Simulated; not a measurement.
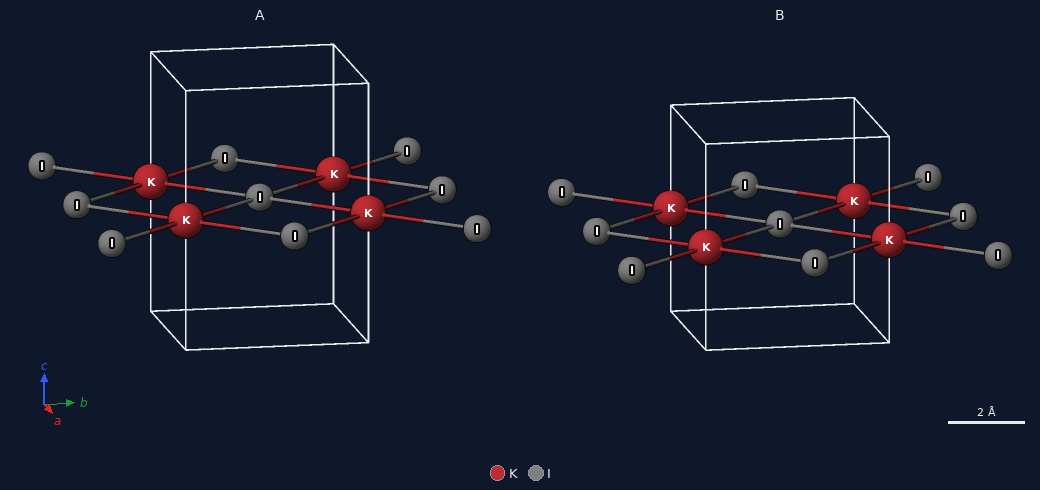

Two geometries of a crystal of KI (built on the random type), drawn at one scale. One is the start of a relaxation, the other its converged end. A ball-and-stick model of the cell of the calculation, seen slightly off an axis.

Method: DFT PBE, scalar-relativistic, plane waves, PAW. (plane-wave cutoff 420 eV; k-point mesh 6 × 6 × 4; occupations gaussian; smearing width 0.02 eV; no spin polarisation; cell and atoms relaxed; force threshold 0.01 eV/Å; at most 80 steps)

**Which of the two is the end point?**

Structure A is the relaxed one. Case: random cell with space group Cmme (No. 67). The energy falls by 8.6 meV per atom in 10 accepted moves (12 points after the start). All forces vanish by symmetry, so only the cell relaxes. Pressure: −0.05 GPa at the start and 0.01 GPa at the end. The SCF was repeated twice at an unchanged geometry on a basis and grid sized afresh for the cell, which shifted the energy by 0.8 meV per atom at most. No atom moves by more than 0.005 Å relative to the cell. Cell: a = b 4.913 → 4.897 Å (−0.3 %), c 5.553 → 6.988 Å (+25.8 %). Volume +25.0 %. Some distances before and after: I–K 3.474 → 3.463 Å. The space group stays P4/mmm (No. 123).

Limits of the set-up: without a dispersion correction the spacing of layers or molecules that only dispersion holds together is unreliable.

Run time: the PBE cell relaxation behind this (2 atoms in its input) took 98 s of wall time on one thread of Intel Xeon Platinum 8259CL (Skylake/Cascade Lake), with a peak memory of 0.48 GiB. The command was `dft run input.yaml --threads 1 --pin off --max-ram 2560MiB --backend cpu --events-out ev --progress --plain --runs-dir out`. The host was shared with other jobs. The program was a development build.
